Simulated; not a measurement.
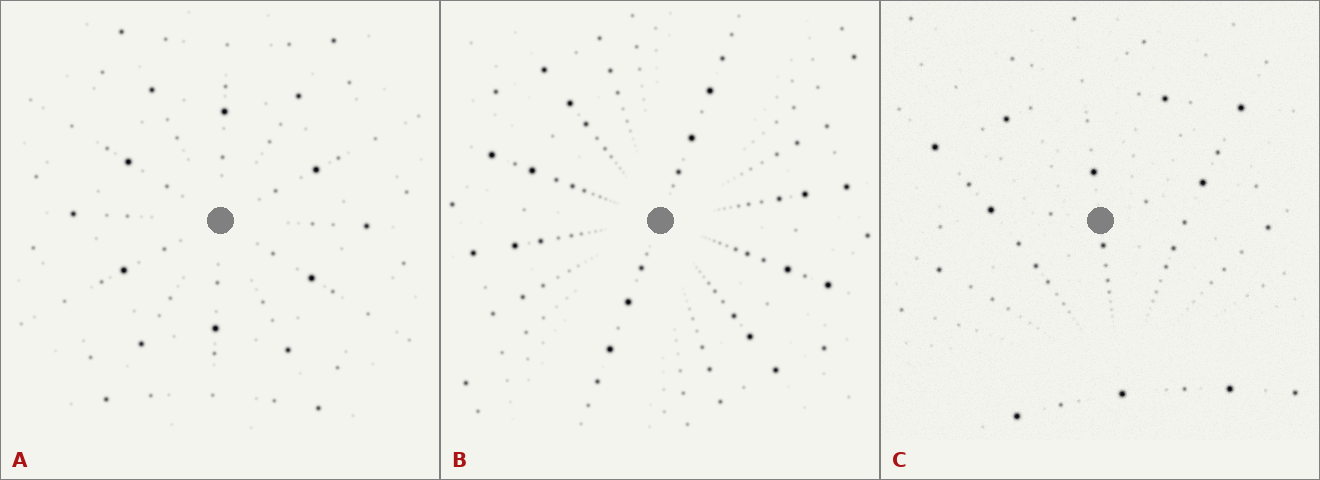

Simulated back-reflection Laue patterns (white X-rays, 0.45 to 2.2 Å, flat plate covering ±45° about the beam, kinematic intensities, seen from the source). Crystal: Ni, space group P6/mmm (No. 191), a = 3.93 Å, c = 2.38 Å (hexagonal axes). Structure: the end point of a relaxation with DFT PBEsol, scalar-relativistic, plane waves, PAW; the starting structure was generated, so it need not be a known form of this composition.

```
atom  site  symmetry       x       y       z
  Ni    1a     6/mmm  0.0000  0.0000  0.0000
  Ni    2d      -6m2  0.3333  0.6667  0.5000
```

The directions [001], [210], [211] point towards the source, in some order. Which is which?

Answer. A: [001], symmetry 6mm (a sixfold axis with mirror lines). B: [210], symmetry 2mm (a twofold axis with two mirror lines). C: [211], symmetry m (one mirror line). The Laue class is 6/mmm.

Timing: the PBEsol cell relaxation behind this (3 atoms in its input) took 2.8 min of wall time on one thread (processor not recorded). The program was a development build.
